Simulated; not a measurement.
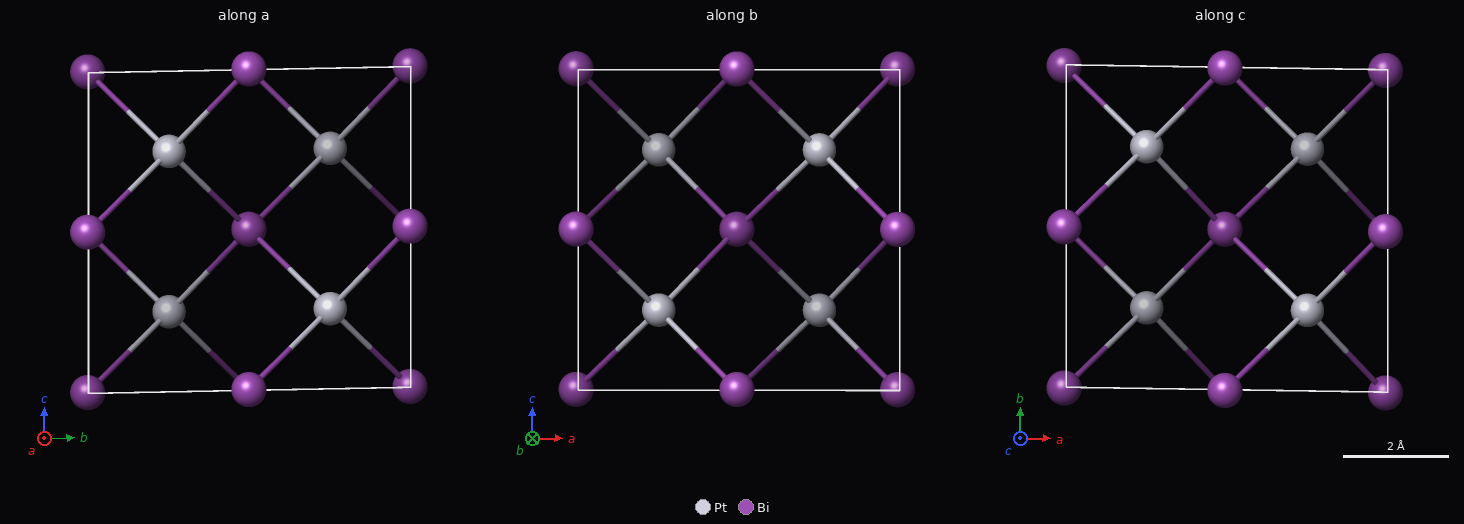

View along the a axis, along the b axis and along the c axis, drawn as a ball-and-stick model. The wireframe shows the drawn cell (a repeat of the simulation cell).

Lattice parameters: a = 6.150 Å, b = 6.169 Å, c = 6.134 Å, α = 88.91°, β = 90.07°, γ = 90.88°. Put a along x and b in the xy plane.

### Turn the picture into a POSCAR file, with free fractional coordinates to two decimals.

```
Pt Bi
1.0
     6.150    0.000    0.000
    -0.095    6.168    0.000
    -0.007    0.116    6.133
Pt Bi
4 4
Direct
  0.25 0.25 0.25
  0.75 0.75 0.25
  0.75 0.25 0.75
  0.25 0.75 0.75
  0.99 0.50 0.00
  0.49 0.00 0.00
  0.49 0.50 0.50
  0.99 0.00 0.50
```

Origin of the cell: a structure type filled with these elements by a generator (whether the compound takes this form wasn't checked). The cell was then strained or its atoms displaced on purpose. A calculation with the program used it as input.

The r2SCAN single point behind this (2 atoms in its input) took 1.9 min on 2 threads of Arm Neoverse N1, with a peak memory of 1.1 GiB. The host was shared with other jobs. The program was a development build.
